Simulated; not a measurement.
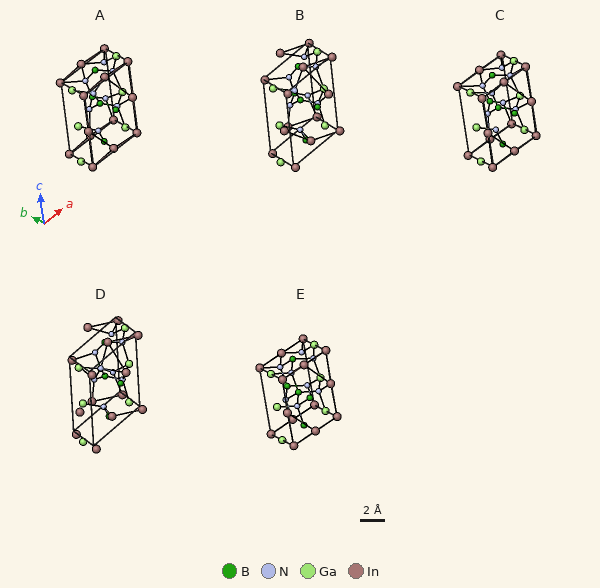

5 geometries from one relaxation of solid In₃Ga₂B₃N₈ (a generated structure, set up in P1) (coarse preliminary run), in shuffled order. The picture is a ball-and-stick view of the cell of the calculation, reduced to other axes, seen slightly off an axis. Lengths and directions refer to the drawn axes.

Case: elements placed on the zinc blende lattice at random.

All numbers below come from an electronic-structure code, DFT PBE, scalar-relativistic, plane waves, PAW. Set-up: plane-wave cutoff 420 eV; k-point mesh 3 × 3 × 3; occupations gaussian; smearing width 0.1 eV; no spin polarisation; cell and atoms relaxed; force threshold 0.04 eV/Å; at most 50 steps.

Put them in the order of the run, from the start to the converged end.

E, C, A, B, D. They are steps 0, 7, 17, 22, 37, at +15.149 eV per cell of the calculation, +1.794 eV per cell of the calculation, +1.053 eV per cell of the calculation, +0.442 eV per cell of the calculation relative to the last. Over 31 accepted moves (37 points after the start) the energy falls by 15.149 eV per cell of the calculation. The largest force component goes from 11 to 0.027 eV/Å. Pressure: 45.70 GPa at the start and 0.01 GPa at the end. The line search rejected the trial steps at points 5, 26, 28 of the run, counted from 0. The SCF was repeated 3 times at an unchanged geometry on a basis and grid sized afresh for the cell, which shifted the energy by 0.251 eV per cell of the calculation at most. An In atom moves most relative to the cell: 1.17 Å along [−1 2 3]. Largest moves by element: In 1.17 Å, N 0.95 Å, B 0.86 Å, Ga 0.28 Å. The volume changes by +23.8 %, with a 6.083 → 7.165 Å (+17.8 %), b 6.083 → 6.850 Å (+12.6 %), c 6.083 → 6.864 Å (+12.8 %), α 60.0° → 57.8°, β 60.0° → 48.5°, γ 60.0° → 53.3°. Among the contacts that change: B–N 1.898 → 3.640 Å, In–N 1.894 → 3.593 Å, In–N 1.880 → 3.538 Å, In–In 3.059 → 4.549 Å. New near contacts form: In–N (3.53 → 2.14 Å). Near contacts open: B–N (1.89 → 3.12 Å), B–N (1.89 → 3.28 Å), B–N (1.90 → 3.64 Å), In–N (1.88 → 3.54 Å). Among the angles between lasting bonds that change: N–In–N 109.2° → 163.2°, N–In–In 90.1° → 130.5°, B–N–In 108.6° → 86.4°. The space group stays P1 (No. 1).

Cost: the PBE cell relaxation behind this (16 atoms in its input) needed 4.7 min of wall time on 4 threads of Intel Xeon at 2.7 GHz, with a peak memory of 0.81 GiB. Launch command: `dft run input.yaml --threads 4 --pin off --max-ram 9216MiB --backend cpu --events-out ev --progress --plain --runs-dir out`. The host was shared, and the program was a development build.
